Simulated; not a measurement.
**Molecular dynamics of RbBr (part 2 of 2)**

The same run, continued: RbBr (P6₃/mmc, 4 atoms in the cell); DFT, r2SCAN, plane waves, PAW, no spin polarisation; cutoff 500 eV, 6×6×2 k-mesh, Fermi–Dirac smearing of 0.026 eV. The structure was built on a prototype by a generator. The geometry comes from this level: r2SCAN. It belongs to a series of runs on one base structure; here: npt_langevin at 300 K.

Geometry of the input (Å; fractional positions):
```
5.8901  0.0000  0.0000
-2.9451  5.1010  0.0000
0.0000  0.0000  6.8703
Rb 0.3333  0.6667  -0.0625
Rb 0.6667  0.3333  0.4375
Br 0.3333  0.6667  0.4375
Br 0.6667  0.3333  0.9375
```

## Log, continued
```
md step    36: t =    36.00 fs  T =   333.5 K  F+E_penalty+E_count = -12149.36380195 eV  E_kin = 0.172448 eV  conserved = -12149.41917740 eV  P_inst = 0.2570 GPa  V = 205.1361 Å³  selection 1  (4 SCF iters)
SCF 38 converged in 3 iterations: F = -12149.361890 eV  dr2 = 1.51e-9
md step    37: t =    37.00 fs  T =   292.4 K  F+E_penalty+E_count = -12149.36188962 eV  E_kin = 0.151201 eV  conserved = -12149.41917663 eV  P_inst = 0.2403 GPa  V = 205.3112 Å³  selection 1  (3 SCF iters)
SCF 39 converged in 4 iterations: F = -12149.359998 eV  dr2 = 3.52e-10
md step    38: t =    38.00 fs  T =   298.6 K  F+E_penalty+E_count = -12149.35999810 eV  E_kin = 0.154387 eV  conserved = -12149.41917851 eV  P_inst = 0.2323 GPa  V = 205.5637 Å³  selection 1  (4 SCF iters)
SCF 40 converged in 4 iterations: F = -12149.358067 eV  dr2 = 7.69e-10
md step    39: t =    39.00 fs  T =   304.0 K  F+E_penalty+E_count = -12149.35806734 eV  E_kin = 0.157196 eV  conserved = -12149.41918050 eV  P_inst = 0.2187 GPa  V = 205.9209 Å³  selection 1  (4 SCF iters)
Crystal: 4 atoms, lattice volume = 206.328 Å³
iter 1 solved again at ethr=1.43e-7 eV; its pass at ethr=3.10e-3 eV (dr2=4.57e-5 eV) is discarded
SCF iter   1: F=—  HF=-12149.355702 eV  |F-HF|=—  |Δ(HF+E_count)|=         —  Δρ=1.10e-4  dr2=4.09e-5  dr2_τ=4.35e-4  ethr=1.43e-7  ⟨swp⟩=4.0  Hψ=5901  notcnv=0
automatic band count: iteration 1 solves 19 bands in place of 20: the levels show a gap, and the empty bands left out lie too high to hold charge; the band table lists the bands solved (type scf.n_extra_bands for more)
preconditioner: auto → Resta (q_TF=auto, 2.000 Å⁻¹)  ε∞=2.2  [insulator: Δε(μ)=4.644 eV  Ē_g=12.566 eV  σ=0.026 eV  W_gap=1.00  n_scr=22 (ndim 8)  ℏωp=13.7 eV  f_vac=0.255  D(μ)=0.00/eV (n_scr^D=0)  ε∞_Penn≈2.2]
SCF iter   2: F=—  HF=-12149.356046 eV  |F-HF|=—  |Δ(HF+E_count)|=   3.44e-4  Δρ=5.40e-5  dr2=7.65e-6  dr2_τ=4.17e-7  ethr=1.28e-7  ⟨swp⟩=2.0  Hψ=1520  notcnv=0
SCF iter   3: F=—  HF=-12149.356046 eV  |F-HF|=—  |Δ(HF+E_count)|=   4.84e-7  Δρ=1.49e-5  dr2=5.56e-7  dr2_τ=5.01e-8  ethr=2.39e-8  ⟨swp⟩=2.0  Hψ=1238  notcnv=0
SCF iter   4: F=—  HF=-12149.356040 eV  |F-HF|=—  |Δ(HF+E_count)|=   6.22e-6  Δρ=4.78e-6  dr2=9.49e-8  dr2_τ=2.80e-9  ethr=1.74e-9  ⟨swp⟩=3.0  Hψ=1400  notcnv=0
SCF iter   5: F=—  HF=-12149.356040 eV  |F-HF|=—  |Δ(HF+E_count)|=   1.81e-7  Δρ=9.25e-7  dr2=5.36e-9  dr2_τ=1.19e-10  ethr=2.97e-10  ⟨swp⟩=3.0  Hψ=1420  notcnv=0
SCF iter   6: F=-12149.356040 eV  HF=-12149.356040 eV  |F-HF|=8.24e-10  |Δ(HF+E_count)|=   1.81e-8  Δρ=2.53e-7  dr2=2.89e-10  dr2_τ=1.23e-11  ethr=1.25e-11  ⟨swp⟩=5.0  Hψ=3223  notcnv=0
SCF 41 converged in 6 iterations: F = -12149.356040 eV  dr2 = 2.89e-10
md step    40: t =    40.00 fs  T =   310.1 K  F+E_penalty+E_count = -12149.35604034 eV  E_kin = 0.160350 eV  conserved = -12149.41918144 eV  P_inst = 0.2031 GPa  V = 206.3283 Å³  selection 1  (6 SCF iters)
Basis set: ecut = 500 eV, 5269 PW (Γ), exchange–correlation on 180×180×216 points (64 copies of the dense FFT grid, shifted against one another)
Initial wavefunctions: pseudopotential atomic-orbital guess (no wavefunctions were taken with the density)
iter 1 solved again at ethr=1.36e-7 eV; its pass at ethr=3.10e-3 eV (dr2=4.36e-5 eV) is discarded
SCF iter   1: F=—  HF=-12149.356043 eV  |F-HF|=—  |Δ(HF+E_count)|=         —  Δρ=1.29e-6  dr2=8.04e-10  dr2_τ=1.46e-9  ethr=1.36e-7  ⟨swp⟩=3.9  Hψ=7832  notcnv=0
eigensolver tolerance schedule: the retry pair's looser diagonalisation over-reported the residual by 54183.56 of it (diagonalisation noise at an unbounded share of the residual, at the tolerance the schedule requests for it); recorded, not acted on — ethr = c·dr2/N_el stays at c = 1.0e-1
preconditioner: auto → Resta (q_TF=auto, 2.000 Å⁻¹)  ε∞=2.1  [insulator: Δε(μ)=4.645 eV  Ē_g=12.852 eV  σ=0.026 eV  W_gap=1.00  n_scr=22 (ndim 8)  ℏωp=13.7 eV  f_vac=0.255  D(μ)=0.00/eV (n_scr^D=0)  ε∞_Penn≈2.1]
SCF iter   2: F=—  HF=-12149.356035 eV  |F-HF|=—  |Δ(HF+E_count)|=   7.77e-6  Δρ=6.49e-7  dr2=2.69e-10  dr2_τ=5.94e-10  ethr=2.51e-12  ⟨swp⟩=6.2  Hψ=4063  notcnv=0
SCF iter   3: F=-12149.356035 eV  HF=-12149.356035 eV  |F-HF|=5.42e-10  |Δ(HF+E_count)|=  8.26e-10  Δρ=3.73e-7  dr2=9.67e-11  dr2_τ=5.27e-11  ethr=1.00e-12  ⟨swp⟩=2.0  Hψ=2440  notcnv=0
SCF 42 converged in 3 iterations: F = -12149.356035 eV  dr2 = 9.67e-11
```

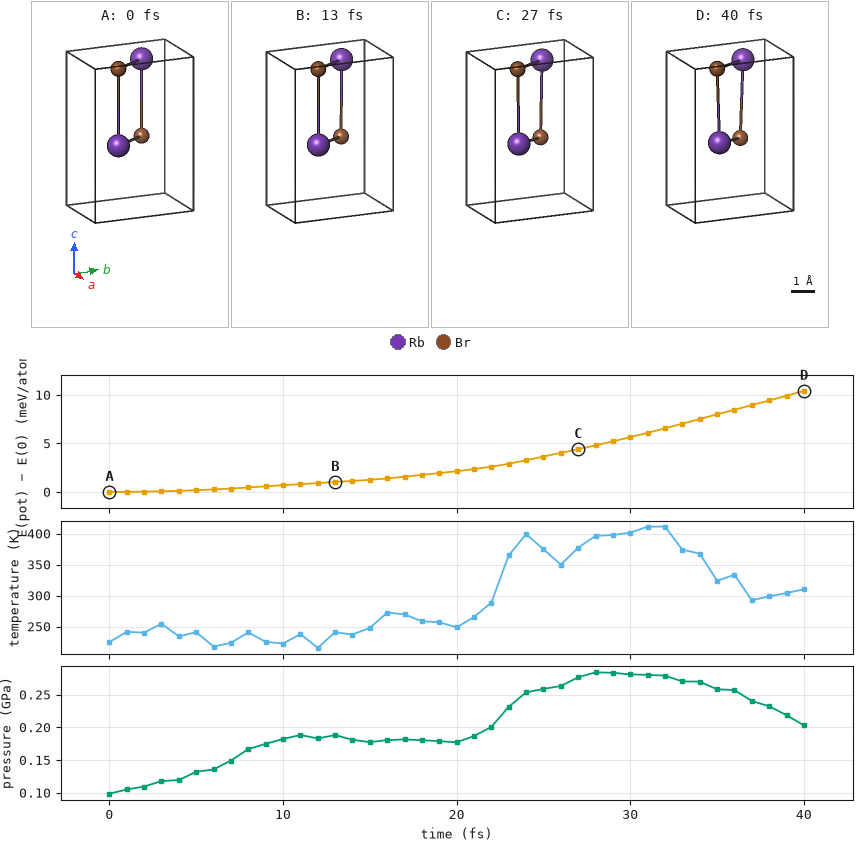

*Frames of the molecular dynamics (ball-and-stick, simulation cell, seen slightly off an axis) above the curves, on which the letters mark them.*

The trajectory kept here has 41 frames over 40 fs. The temperature starts at 225 K, ranges from 216 to 411 K and averages 347 K over the second half. The potential energy ends 10.4 meV/atom above its first value. The conserved quantity stays within 0.0022 meV/atom. With the common drift removed, the root-mean-square displacement is 0.11 Å.

```
SCF converged after 3 iterations
Free energy (F): -12149.356035 eV
Harris-Foulkes:  -12149.356035 eV  (|F-HF|=5.42e-10)
Internal energy: -12149.356035 eV  (E = F + TS)
E sigma→0 (E₀):  -12149.356035 eV
Fermi energy:    1.689988 eV
--- Per-component energies (eV) ---
  E_band       = -284.272306
  E_kinetic    = 656.226518
  E_local      = -1944.385267  (includes V_loc(G=0)·N_el)
  E_nonlocal   = 483.873308
  E_hartree    = 560.947968
  E_xc         = -753.066017
  E_vxc        = -534.615101  (∫ρ·V_xc dr)
  E_paw        = -9809.810509  (= ΣΔE_a)
  E_vpaw       = -96.130556  (= ΣTr[D̂ρ^β])
  E_aug_tail   = -0.000001  (compensation charges beyond the density's cutoff)
  E_vtau       = 28.862831  (kinetic-family band-sum trace: ∫τ·v_τ [+ j·A + Jᵃ·Aᵃ] dr)
  E_ewald      = -1342.531792
  E_core_change = -0.610242  (= ΣΔE_core)
  E_smearing   = -0.000000  (= −TS)
  E_closure    = -0.000000  (closes the sum)
  Σ components = -12149.356035   (vs F -12149.356035, Δ=0.00e0)
--- Forces (eV/Å), atoms counted from 1 ---
  atom   1  Rb     0.04507419    -0.19027890     0.01609738
  atom   2  Rb     0.01192767    -0.11145405    -0.24612936
  atom   3  Br    -0.02607311     0.11980912     0.11574475
  atom   4  Br    -0.03093921     0.18193848     0.11428079
  max |Σ_I F_I| component: 1.46e-5 eV/Å
--- Stress (GPa, compression-positive) ---
        0.010814       0.037758       0.004907
        0.037758       0.147290      -0.029746
        0.004907      -0.029746       0.202180
  P = ⅓ Tr σ = 0.1201 GPa (1.201 kbar)
--- MD trajectory: 40 steps, t = 0.0 → 40.0 fs ---
  final state: T = 310.1 K   F+E_penalty+E_count = -12149.35604034 eV   E_kin = 0.160350 eV
  conserved energy: peak-to-peak 8.945e-6 eV (2.236e-6 eV/atom) over 40.0 fs
  cell: V = 206.3283 Å³ at the end; means of 41 rows, the approach among them: V = 205.2448 Å³, P_inst = 0.2034 GPa
  mean static stress (GPa): xx 0.0832  yy 0.0865  zz 0.2022  yz -0.0087  xz 0.0024  xy 0.0192
  the result is of one more SCF, on plane waves selected at the last cell: its energy does not rank with the rows'
```

## Trajectory as extended XYZ (Å, eV, eV/Å), 17 of the 41 frames kept, from step=0 to step=40
```
4
Lattice="5.8901 0.0000 0.0000 -2.9451 5.1010 0.0000 0.0000 0.0000 6.8703" Properties=species:S:1:pos:R:3:forces:R:3 step=0 time_fs=0.0 energy=-12149.39772 temperature=225.0 pressure_GPa=0.10
Rb    0.0000    3.4007   -0.4294    0.0000   0.0000   0.0000
Rb    2.9451    1.7003    3.0058    0.0000   0.0000   0.0000
Br    0.0000    3.4007    3.0058    0.0000   0.0000   0.0000
Br    2.9451    1.7003    6.4409    0.0000   0.0000   0.0000
4
Lattice="5.8889 0.0000 0.0000 -2.9445 5.1000 0.0000 0.0000 0.0000 6.8689" Properties=species:S:1:pos:R:3:forces:R:3 step=2 time_fs=2.0 energy=-12149.39759 temperature=240.1 pressure_GPa=0.11
Rb   -0.0041    3.4011   -0.4323    0.0078   0.0006   0.0035
Rb    2.9436    1.7010    3.0105    0.0063  -0.0062  -0.0094
Br    0.0046    3.3955    3.0024   -0.0073   0.0071   0.0020
Br    2.9463    1.7019    6.4402   -0.0070  -0.0014   0.0039
4
Lattice="5.8850 0.0000 0.0000 -2.9425 5.0966 0.0000 0.0000 0.0000 6.8644" Properties=species:S:1:pos:R:3:forces:R:3 step=5 time_fs=5.0 energy=-12149.39699 temperature=240.9 pressure_GPa=0.13
Rb   -0.0088    3.4010   -0.4368    0.0195  -0.0017   0.0093
Rb    2.9418    1.7004    3.0181    0.0139  -0.0135  -0.0254
Br    0.0111    3.3876    2.9956   -0.0159   0.0153   0.0059
Br    2.9485    1.7013    6.4378   -0.0175  -0.0002   0.0102
4
Lattice="5.8791 0.0000 0.0000 -2.9395 5.0914 0.0000 0.0000 0.0000 6.8574" Properties=species:S:1:pos:R:3:forces:R:3 step=8 time_fs=8.0 energy=-12149.39587 temperature=240.4 pressure_GPa=0.17
Rb   -0.0135    3.3994   -0.4411    0.0284  -0.0058   0.0153
Rb    2.9395    1.6987    3.0250    0.0206  -0.0198  -0.0432
Br    0.0172    3.3790    2.9879   -0.0240   0.0224   0.0094
Br    2.9473    1.6983    6.4324   -0.0251   0.0031   0.0184
4
Lattice="5.8757 0.0000 0.0000 -2.9379 5.0885 0.0000 0.0000 0.0000 6.8535" Properties=species:S:1:pos:R:3:forces:R:3 step=10 time_fs=10.0 energy=-12149.39492 temperature=222.4 pressure_GPa=0.18
Rb   -0.0156    3.3995   -0.4434    0.0331  -0.0108   0.0187
Rb    2.9389    1.6981    3.0307    0.0236  -0.0240  -0.0559
Br    0.0206    3.3740    2.9832   -0.0277   0.0270   0.0126
Br    2.9469    1.6954    6.4298   -0.0290   0.0078   0.0247
4
Lattice="5.8755 0.0000 0.0000 -2.9377 5.0883 0.0000 0.0000 0.0000 6.8532" Properties=species:S:1:pos:R:3:forces:R:3 step=12 time_fs=12.0 energy=-12149.39406 temperature=215.6 pressure_GPa=0.18
Rb   -0.0177    3.4014   -0.4462    0.0377  -0.0169   0.0223
Rb    2.9403    1.6982    3.0376    0.0252  -0.0280  -0.0683
Br    0.0235    3.3706    2.9800   -0.0302   0.0313   0.0154
Br    2.9483    1.6927    6.4303   -0.0327   0.0135   0.0308
4
Lattice="5.8784 0.0000 0.0000 -2.9392 5.0909 0.0000 0.0000 0.0000 6.8567" Properties=species:S:1:pos:R:3:forces:R:3 step=15 time_fs=15.0 energy=-12149.39271 temperature=247.8 pressure_GPa=0.18
Rb   -0.0210    3.4069   -0.4516    0.0435  -0.0275   0.0272
Rb    2.9447    1.7009    3.0483    0.0262  -0.0363  -0.0850
Br    0.0276    3.3668    2.9756   -0.0326   0.0402   0.0202
Br    2.9516    1.6890    6.4343   -0.0373   0.0237   0.0377
4
Lattice="5.8791 0.0000 0.0000 -2.9395 5.0914 0.0000 0.0000 0.0000 6.8574" Properties=species:S:1:pos:R:3:forces:R:3 step=18 time_fs=18.0 energy=-12149.39067 temperature=258.5 pressure_GPa=0.18
Rb   -0.0239    3.4115   -0.4578    0.0484  -0.0404   0.0340
Rb    2.9486    1.7047    3.0570    0.0284  -0.0472  -0.1018
Br    0.0330    3.3612    2.9708   -0.0363   0.0513   0.0224
Br    2.9531    1.6836    6.4350   -0.0405   0.0364   0.0453
4
Lattice="5.8796 0.0000 0.0000 -2.9398 5.0919 0.0000 0.0000 0.0000 6.8581" Properties=species:S:1:pos:R:3:forces:R:3 step=20 time_fs=20.0 energy=-12149.38917 temperature=248.7 pressure_GPa=0.18
Rb   -0.0255    3.4153   -0.4616    0.0493  -0.0506   0.0366
Rb    2.9505    1.7072    3.0624    0.0298  -0.0536  -0.1123
Br    0.0357    3.3581    2.9664   -0.0386   0.0579   0.0263
Br    2.9529    1.6797    6.4357   -0.0405   0.0464   0.0494
4
Lattice="5.8779 0.0000 0.0000 -2.9389 5.0904 0.0000 0.0000 0.0000 6.8560" Properties=species:S:1:pos:R:3:forces:R:3 step=22 time_fs=22.0 energy=-12149.38730 temperature=288.7 pressure_GPa=0.20
Rb   -0.0271    3.4176   -0.4644    0.0507  -0.0605   0.0354
Rb    2.9515    1.7094    3.0667    0.0296  -0.0601  -0.1240
Br    0.0374    3.3541    2.9590   -0.0392   0.0643   0.0336
Br    2.9519    1.6754    6.4333   -0.0412   0.0562   0.0548
4
Lattice="5.8730 0.0000 0.0000 -2.9365 5.0862 0.0000 0.0000 0.0000 6.8503" Properties=species:S:1:pos:R:3:forces:R:3 step=25 time_fs=25.0 energy=-12149.38311 temperature=374.8 pressure_GPa=0.26
Rb   -0.0295    3.4204   -0.4681    0.0529  -0.0776   0.0328
Rb    2.9520    1.7136    3.0747    0.0293  -0.0726  -0.1477
Br    0.0398    3.3458    2.9459   -0.0399   0.0769   0.0468
Br    2.9493    1.6680    6.4266   -0.0423   0.0733   0.0681
4
Lattice="5.8710 0.0000 0.0000 -2.9355 5.0845 0.0000 0.0000 0.0000 6.8480" Properties=species:S:1:pos:R:3:forces:R:3 step=28 time_fs=28.0 energy=-12149.37851 temperature=396.4 pressure_GPa=0.28
Rb   -0.0296    3.4252   -0.4712    0.0505  -0.0969   0.0296
Rb    2.9540    1.7196    3.0842    0.0276  -0.0861  -0.1696
Br    0.0413    3.3386    2.9348   -0.0390   0.0905   0.0603
Br    2.9469    1.6607    6.4240   -0.0392   0.0925   0.0797
4
Lattice="5.8731 0.0000 0.0000 -2.9365 5.0862 0.0000 0.0000 0.0000 6.8504" Properties=species:S:1:pos:R:3:forces:R:3 step=30 time_fs=30.0 energy=-12149.37514 temperature=401.6 pressure_GPa=0.28
Rb   -0.0300    3.4311   -0.4737    0.0498  -0.1120   0.0277
Rb    2.9569    1.7235    3.0923    0.0254  -0.0933  -0.1849
Br    0.0416    3.3351    2.9289   -0.0373   0.0981   0.0692
Br    2.9478    1.6560    6.4249   -0.0380   0.1073   0.0881
4
Lattice="5.8751 0.0000 0.0000 -2.9376 5.0880 0.0000 0.0000 0.0000 6.8528" Properties=species:S:1:pos:R:3:forces:R:3 step=32 time_fs=32.0 energy=-12149.37147 temperature=411.4 pressure_GPa=0.28
Rb   -0.0309    3.4375   -0.4762    0.0489  -0.1284   0.0246
Rb    2.9597    1.7261    3.1001    0.0223  -0.0991  -0.1991
Br    0.0414    3.3314    2.9222   -0.0346   0.1046   0.0793
Br    2.9482    1.6513    6.4263   -0.0366   0.1229   0.0952
4
Lattice="5.8766 0.0000 0.0000 -2.9383 5.0893 0.0000 0.0000 0.0000 6.8545" Properties=species:S:1:pos:R:3:forces:R:3 step=35 time_fs=35.0 energy=-12149.36570 temperature=323.9 pressure_GPa=0.26
Rb   -0.0320    3.4456   -0.4791    0.0472  -0.1528   0.0191
Rb    2.9633    1.7279    3.1103    0.0167  -0.1056  -0.2184
Br    0.0407    3.3252    2.9115   -0.0295   0.1123   0.0953
Br    2.9476    1.6440    6.4276   -0.0343   0.1461   0.1039
4
Lattice="5.8819 0.0000 0.0000 -2.9410 5.0939 0.0000 0.0000 0.0000 6.8608" Properties=species:S:1:pos:R:3:forces:R:3 step=38 time_fs=38.0 energy=-12149.36000 temperature=298.6 pressure_GPa=0.23
Rb   -0.0336    3.4561   -0.4831    0.0461  -0.1761   0.0168
Rb    2.9683    1.7315    3.1222    0.0125  -0.1095  -0.2355
Br    0.0406    3.3237    2.9041   -0.0261   0.1172   0.1079
Br    2.9493    1.6381    6.4332   -0.0325   0.1685   0.1107
4
Lattice="5.8892 0.0000 0.0000 -2.9446 5.1002 0.0000 0.0000 0.0000 6.8693" Properties=species:S:1:pos:R:3:forces:R:3 step=40 time_fs=40.0 energy=-12149.35604 temperature=310.1 pressure_GPa=0.20
Rb   -0.0347    3.4652   -0.4860    0.0451  -0.1903   0.0161
Rb    2.9726    1.7351    3.1322    0.0119  -0.1115  -0.2461
Br    0.0410    3.3246    2.9013   -0.0261   0.1198   0.1157
Br    2.9523    1.6354    6.4406   -0.0309   0.1819   0.1143
```

Run time: the r2SCAN dynamics run behind this (4 atoms in its input) took 4.4 min of wall time on 4 threads of Arm Neoverse V1, with a peak memory of 1 GiB. Launch command: `dft run input.yaml --threads 4 --pin off --max-ram 3686MiB --backend cpu --events-out ev --progress --plain --runs-dir out`. The host was shared, so the time is rough. The program was a development build.
